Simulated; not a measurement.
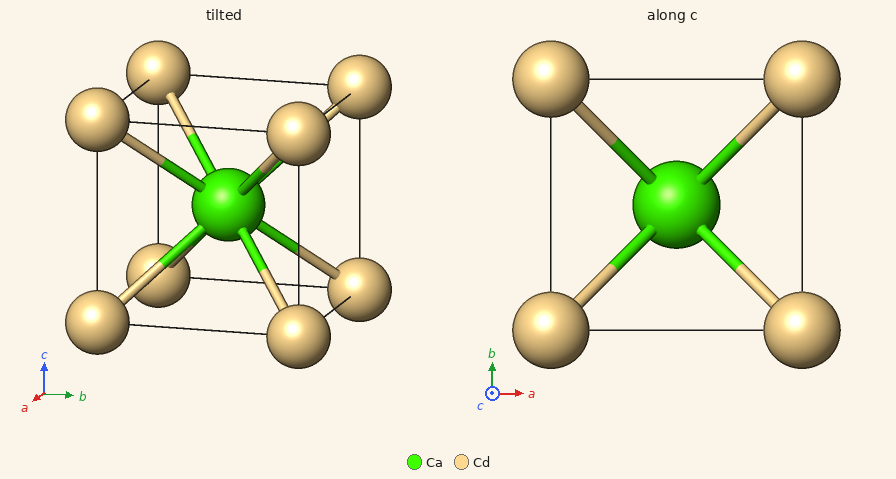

The crystal in a ball-and-stick representation, seen slightly off an axis and along the c axis. Lines trace the edges of the unit cell. Cell: a = 3.86 Å, b = 3.86 Å, c = 3.83 Å, α = 90.00°, β = 90.00°, γ = 90.00°.

The initial geometry was a structure type filled with these elements by a generator (whether the compound takes this form wasn't checked). Earlier steps of the study may have refined or changed the cell and positions. It went into a calculation with the program.

> Summary of the structure:

The formula is CaCd. Strictly the space group is P4/mmm (No. 123, within 0.01 Å). It is a distorted form of a primitive cubic structure, space group Pm-3m (No. 221) within 0.25 Å: caesium chloride (CsCl, B2) type. There are 2 atoms in the cell: 1 Ca, 1 Cd. Ca is coordinated by eight Cd in a cubic arrangement at about 3.3 Å. The neighbours of Cd are eight Ca in a cubic arrangement at about 3.3 Å. The bonds build a three-dimensional framework.

Setup: DFT r2SCAN, scalar-relativistic, plane waves, PAW; plane waves up to 500 eV, a 14×14×16 sampling of the Brillouin zone, Gaussian smearing of 0.1 eV, no spin polarisation.

> Classify it as metallic or gapped, with the value.

No gap: in this calculation bands cross the Fermi level.

> Predict the Bader charges.

Ca +1.32 e; Cd -1.32 e.

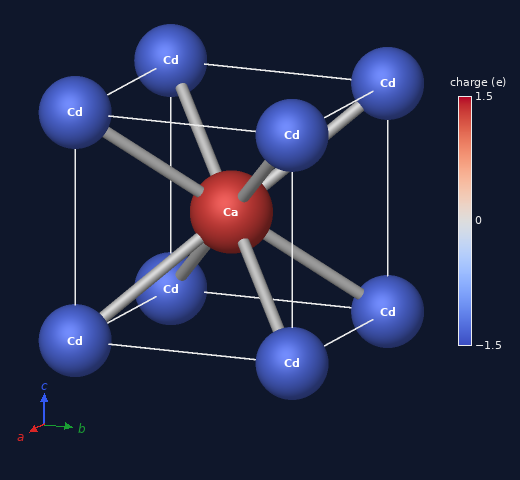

The atoms coloured by those charges. The run's cell of 2 atoms is drawn.

> Has the structure come to rest?

No. All forces vanish to within 0.01 eV/Å. The pressure is -0.8 GPa, so the cell would contract.

Time and hardware: the r2SCAN single point behind this (2 atoms in its input) took 78 s of wall time on one thread of Arm Neoverse V2, with a peak memory of 0.82 GiB. Launch command: `dft run input.yaml --threads 1 --pin off --max-ram 2560MiB --backend cpu --events-out ev --progress --plain --runs-dir out`. The host was shared, so the time is rough. The program was a development build.
